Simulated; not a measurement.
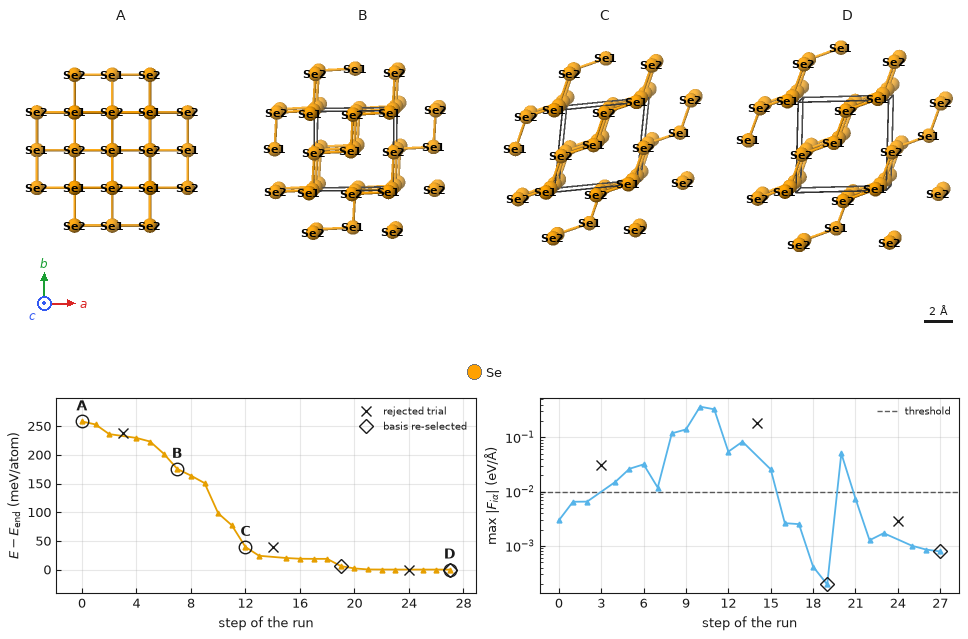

Frames of a relaxation of solid Se (a generated structure, set up in I4_1/amd), marked on the history of the run. The picture is a ball-and-stick view of the conventional cell (2 times the calculation's cell), seen along the c axis. Lengths and directions refer to the drawn axes.

Phase: beta-Sn type.

All numbers below come from DFT, PBE, plane waves (420 eV) with PAW, scalar-relativistic. (plane-wave cutoff 420 eV; k-point mesh 12 × 12 × 8; occupations fermi dirac; smearing width 0.1 eV; no spin polarisation; cell and atoms relaxed; force threshold 0.01 eV/Å; at most 60 steps)

Question: What happens along the run?

Answer: The largest moves relative to the cell, 0.61 Å, are those of Se1 and Se2. Se1 goes along [−1 1 0]. The volume changes by +30.3 %, with a = b 5.515 → 6.643 Å (+20.5 %), c 3.011 → 2.845 Å (−5.5 %), α 90.0° → 102.8°, β 90.0° → 102.8°, γ 90.0° → 86.4°. Among the contacts that change: Se1–Se2 2.859 → 4.430 Å, Se1–Se2 (another image) 2.859 → 2.536 Å, Se1–Se1 3.011 → 2.845 Å. Bond angles that change, for instance: Se2–Se1–Se2 94.0° → 130.8°. The space group (tolerance 0.01 Å) goes from I4_1/amd (No. 141) to C2/c (No. 15). The energy falls by 258 meV per atom in 22 accepted moves (27 points after the start). The largest force component goes from 0.003 to 0.00079 eV/Å. Pressure: −0.98 GPa at the start and −0.01 GPa at the end. The line search rejected the trial steps at points 3, 14, 24 of the run, counted from 0. At 2 points the geometry stayed and the basis and grid were re-selected for the new cell (energy shift of 12.6 meV per atom at most each time). Energy changes below include the shifts from bases selected anew. From step 0 to 7: Se atoms move most (0.12 Å), volume −1.3 %, energy −82.7 meV per atom. From step 7 to 12: Se atoms move most (0.30 Å), volume +7.7 %, energy −136 meV per atom. From step 12 to 27: Se atoms move most (0.12 Å), volume +22.6 %, energy −39.4 meV per atom.

```
step  E − E(0), meV/atom  largest force component, eV/Å  pressure, GPa  volume, Å³/atom                      note
   0                0.00                         0.0030          -0.98           22.899                          
   1               -5.23                         0.0065           0.71           22.299                          
   2              -22.03                         0.0065           1.90           21.931                          
   3              -20.67                         0.0314           1.53           22.476                  rejected
   4              -28.72                         0.0151          -0.26           22.690                          
   5              -34.96                         0.0263          -0.02           22.704                          
   6              -56.07                         0.0317           0.75           22.607                          
   7              -82.73                         0.0119           1.27           22.603                          
   8              -94.36                         0.1184          -0.55           22.958                          
   9             -107.42                         0.1397          -0.20           23.101                          
  10             -160.02                         0.3673          -0.45           23.618                          
  11             -180.93                         0.3281           1.29           24.195                          
  12             -218.72                         0.0544           2.25           24.338                          
  13             -234.02                         0.0831           1.19           25.898                          
  14             -218.20                         0.1833          -2.53           27.422                  rejected
  15             -237.94                         0.0257           0.06           26.699                          
  16             -239.21                         0.0026          -0.02           27.332                          
  17             -239.40                         0.0025           0.00           27.604                          
  18             -239.41                         0.0004           0.01           27.625                          
  19             -252.03                         0.0002           0.72           27.625  same geometry, new basis
  20             -256.09                         0.0505           0.22           28.485                          
  21             -257.86                         0.0075          -0.01           29.063                          
  22             -258.00                         0.0013           0.02           29.311                          
  23             -258.06                         0.0017           0.02           29.627                          
  24             -257.97                         0.0029          -0.16           29.777                  rejected
  25             -258.07                         0.0010           0.00           29.694                          
  26             -258.08                         0.0009           0.00           29.837                          
  27             -258.16                         0.0008          -0.01           29.837  same geometry, new basis
```

Time and hardware: the PBE relaxation behind this (2 atoms in its input) took 11 min on one thread of Intel Xeon Platinum 8259CL (Skylake/Cascade Lake). The command was `dft run input.yaml --threads 1 --pin off --max-ram 3584MiB --backend cpu --events-out ev --progress --plain --runs-dir out`. The host was shared, so the time is rough. The program was a development build.
